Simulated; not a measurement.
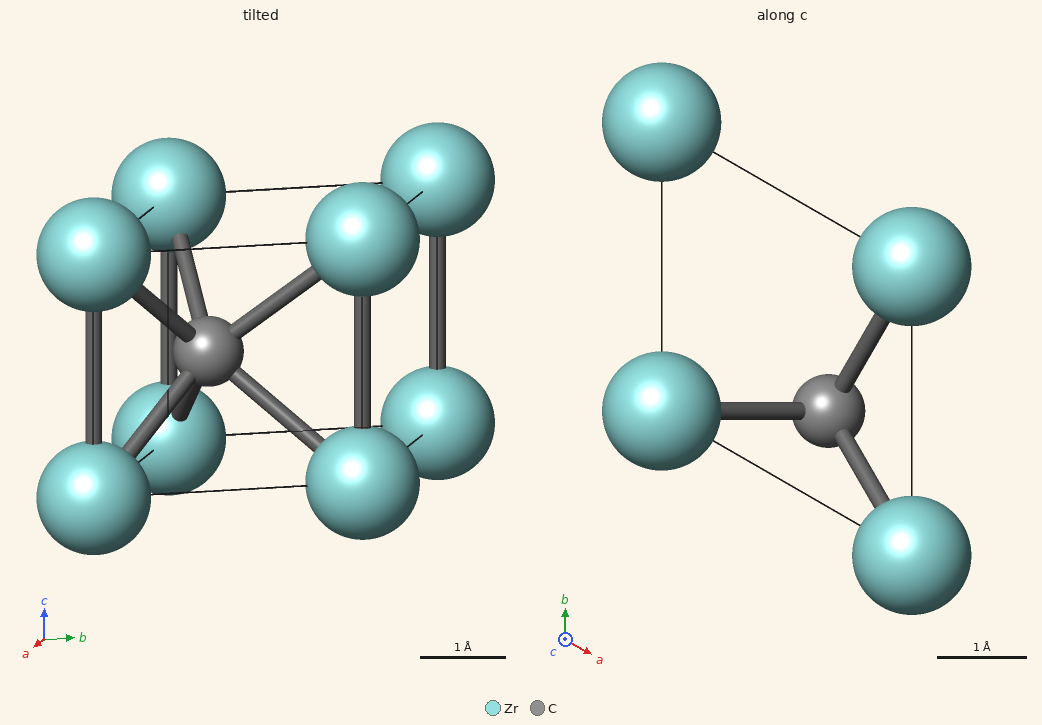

View slightly off an axis and along the c axis, drawn as a ball-and-stick model. The frame is the conventional unit cell; atoms at its boundary are shown with their periodic copies.

ZrC, tungsten carbide (WC) type, space group P-6m2 (No. 187), a = 3.270 Å, b = 3.270 Å, c = 2.940 Å, α = 90.00°, β = 90.00°, γ = 120.00°. Its origin is a structure type filled with these elements by a generator (whether the compound takes this form wasn't checked). Earlier steps of the study may have refined or changed the cell and positions. An electronic-structure calculation with the program was run on it.

This one geometry was computed with an electronic-structure code (DFT, plane waves, PAW) at five levels of theory: LDA, PBE, PBEsol, r2SCAN and PBE with spin-orbit coupling.

### Which level gives the highest pressure at this volume, and what does that say about its equilibrium volume?

Highest: PBE (0.0 GPa), r2SCAN (-0.3 GPa) and PBE with spin-orbit coupling (0.0 GPa), which points to the largest equilibrium volume. Lowest, with the smallest volume: LDA (-9.1 GPa). Levels within 0.5 GPa of each other can't be told apart.

### How does the band gap change with the level of theory?

All levels give a metal.

### Collect the results in a table.

| level | cutoff (eV) | k-mesh of the run's cell | gap (eV) | pressure (GPa) |
| --- | --- | --- | --- | --- |
| LDA | 420 | 12×12×12 | metal | -9.1 |
| PBE | 420 | 12×12×12 | metal | 0.0 |
| PBEsol | 420 | 12×12×12 | metal | -5.3 |
| r2SCAN | 500 | 12×12×12 | metal | -0.3 |
| PBE with spin-orbit coupling | 420 | 12×12×12 | metal | 0.0 |

Gaps are taken on the k-mesh, the band path or extra points of each run.

Wall times with 2 atoms in the input: LDA single point, 4.4 s; PBEsol single point, 4.5 s; r2SCAN single point, 12 s; PBE single point with spin-orbit coupling, 24 s; PBE single point, 27 s. They ran on 2 threads of Arm Neoverse N1. Launch command: `dft run input.yaml --threads 2 --pin off --max-ram 2662MiB --backend cpu --events-out ev --progress --plain --runs-dir out`. The times give a sense of scale, and aren't a controlled comparison. The hosts were shared with other jobs. The program was a development build.
